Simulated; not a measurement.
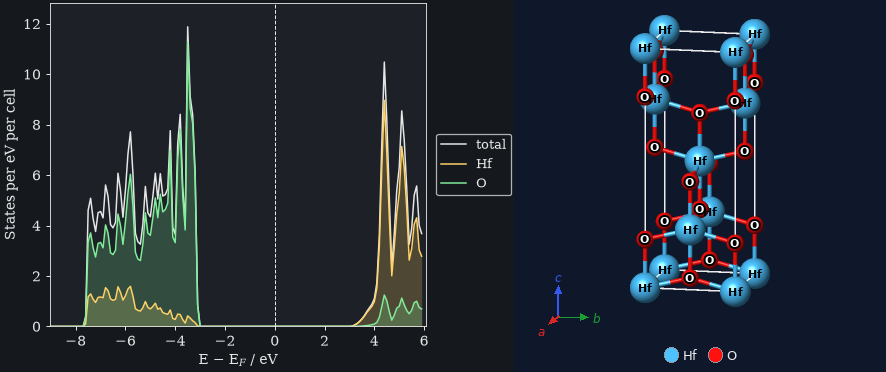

Density of states of HfO2, space group I4_1/amd (No. 141), 6 atoms in the cell, beside the structure. Level of theory: DFT HSE06, scalar-relativistic, plane waves, PAW, no spin polarisation, 6×6×6 k mesh, 420 eV cutoff, Gaussian smearing of 0.02 eV. Energies are counted from the Fermi level. The partial curves are projected on Löwdin-orthogonalised atomic shells.

There is a gap; over the k points computed it is 6.08 eV. By projected weight, the top eV of the valence band is O almost alone; the bottom eV of the conduction band is Hf almost alone. The upper group of valence states starts about 4.6 eV under the valence-band top (which lies at −3.0 eV on this axis), with a gap beneath it; it holds about 24 electrons a cell.

The structure is an invented one, so it need not be a known or stable phase. Spin-orbit coupling is left out, which matters for Hf.

Time and hardware: the HSE06 single point behind this (6 atoms in its input) needed 14 min (wall time) on 4 threads of Arm Neoverse V1, with a peak memory of 3.5 GiB. The host was shared with other jobs. The program was a development build.
